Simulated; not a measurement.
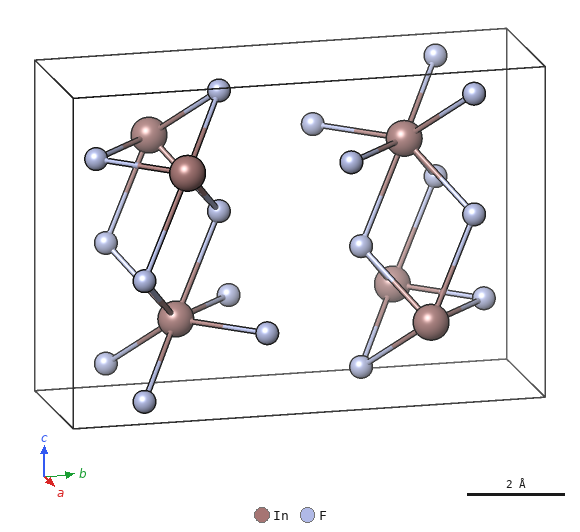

Starting structure of solid InF3 (built on the TbCl3-63 type type). The picture is a ball-and-stick view of the conventional cell (2 times the calculation's cell), seen slightly off an axis. Lengths and directions refer to the drawn axes.

All numbers below come from DFT, PBEsol, plane waves, PAW.

Input file:
```yaml
crystal:
  lattice:
    - [1.59342011, -5.07300473, 0.0]
    - [1.59342011, 5.07300473, 0.0]
    - [0.0, 0.0, 7.12012519]
  atoms:
    - { symbol: In, position: [0.24200359, 0.75799641, 0.25] }
    - { symbol: In, position: [0.75799641, 0.24200359, 0.75] }
    - { symbol: F, position: [0.84931042, 0.15068958, 0.06747565] }
    - { symbol: F, position: [0.15068958, 0.84931042, 0.93252435] }
    - { symbol: F, position: [0.41082645, 0.58917355, 0.75] }
    - { symbol: F, position: [0.58917355, 0.41082645, 0.25] }
    - { symbol: F, position: [0.84931042, 0.15068958, 0.43252435] }
    - { symbol: F, position: [0.15068958, 0.84931042, 0.56747565] }
kpoints:
  mp_grid: { grid: [8, 8, 4] }
hamiltonian:
  xc: pbesol
scf:
  occupations: { method: fermi_dirac, width: 0.03 }
relax:
  f_tol: 0.01
  cell: {}
  max_steps: 120
output:
  write_density: true
  write_potential: true
  elf: true
  volumetric_format: npy
```

Command:
```bash
dft run input.yaml --threads 4 --pin off --max-ram 4608MiB --backend cpu --events-out ev --progress --plain --runs-dir out
```

### Where does the relaxation end?

Over 16 accepted moves (21 points after the start) the energy falls by 130 meV per atom. Largest force component: 1.9 eV/Å at the start, 0.0012 eV/Å at the end. The pressure goes from −13.54 to 0.00 GPa. At 5 points the geometry stayed and the basis and grid were re-selected for the new cell (energy shift of 3.9 meV per atom at most each time). The largest moves relative to the cell, 0.051 Å, are those of F5 and F6. F5 goes along −b. By element the largest moves are F 0.051 Å, In 0.005 Å. The volume changes by −17.6 %, with a 3.187 → 3.186 Å (0.0 %), b 10.146 → 8.784 Å (−13.4 %), c 7.120 → 6.777 Å (−4.8 %). Near-neighbour distances that change, for instance: In1–F4 2.443 → 2.308 Å, In1–F3 2.327 → 2.208 Å, In1–F6 2.223 → 2.120 Å. Among the angles between lasting bonds that change: In2–F4–In2 86.4° → 92.3°, In1–F6–In1 91.6° → 97.4°, In1–F4–In2 109.8° → 112.1°. The space group stays Cmcm (No. 63).

History of the run:

```
step  E − E(0), meV/atom  largest force component, eV/Å  pressure, GPa  volume, Å³/atom                      note
   0                0.00                         1.8720         -13.54           14.389                          
   1             -104.90                         0.6033           0.57           13.584                          
   2             -130.75                         0.0645           0.37           12.777                          
   3             -130.74                         0.0296          -0.16           12.877                          
   4             -130.87                         0.0134           0.01           12.856                          
   5             -130.94                         0.0059           0.03           12.844                          
   6             -131.02                         0.0051           0.00           12.828                          
   7             -127.16                         0.0063          -0.61           12.828  same geometry, new basis
   8             -130.26                         0.0896           0.32           12.397                          
   9             -131.09                         0.0244          -0.25           12.312                          
  10             -131.45                         0.0114           0.05           12.247                          
  11             -131.51                         0.0021          -0.02           12.237                          
  12             -129.43                         0.0019          -0.22           12.237  same geometry, new basis
  13             -131.75                         0.0758           0.55           11.799                          
  14             -131.17                         0.0242          -0.29           11.971                          
  15             -131.17                         0.0109           0.06           11.985                          
  16             -131.12                         0.0014           0.00           11.996                          
  17             -130.04                         0.0012          -0.08           11.996  same geometry, new basis
  18             -130.67                         0.0013           0.00           11.899                          
  19             -130.16                         0.0010          -0.02           11.899  same geometry, new basis
  20             -130.44                         0.0013           0.01           11.853                          
  21             -130.19                         0.0012           0.00           11.853  same geometry, new basis
```

Final geometry:

```
CELL_PARAMETERS angstrom
1.59284 -4.39208 0.00000
1.59284 4.39208 0.00000
0.00000 0.00000 6.77731
ATOMIC_POSITIONS crystal
In 0.24261 0.75739 0.25000
In 0.75739 0.24261 0.75000
F 0.84742 0.15258 0.06987
F 0.15258 0.84742 0.93013
F 0.41668 0.58332 0.75000
F 0.58332 0.41668 0.25000
F 0.84742 0.15258 0.43013
F 0.15258 0.84742 0.56987
```

The end point in the same view:

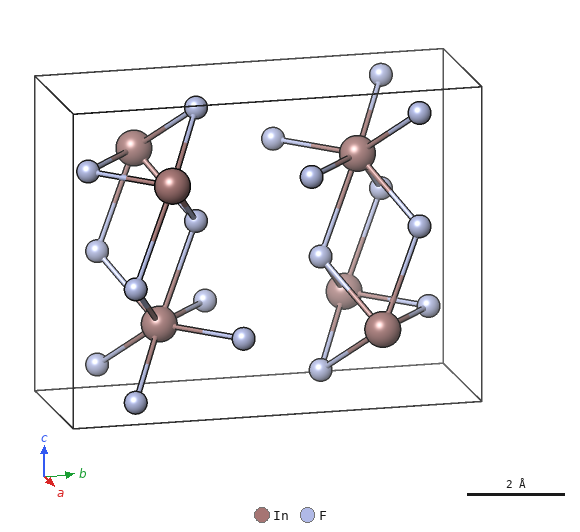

Limits of the set-up: layers or molecules are held without a dispersion correction, so any spacing between them is unreliable.

Timing: the PBEsol relaxation behind this (8 atoms in its input) needed 5 min of wall time on 4 threads of Intel Xeon at 2.5 GHz (Skylake/Cascade Lake), with a peak memory of 0.65 GiB. The host was shared, and the program was a development build.
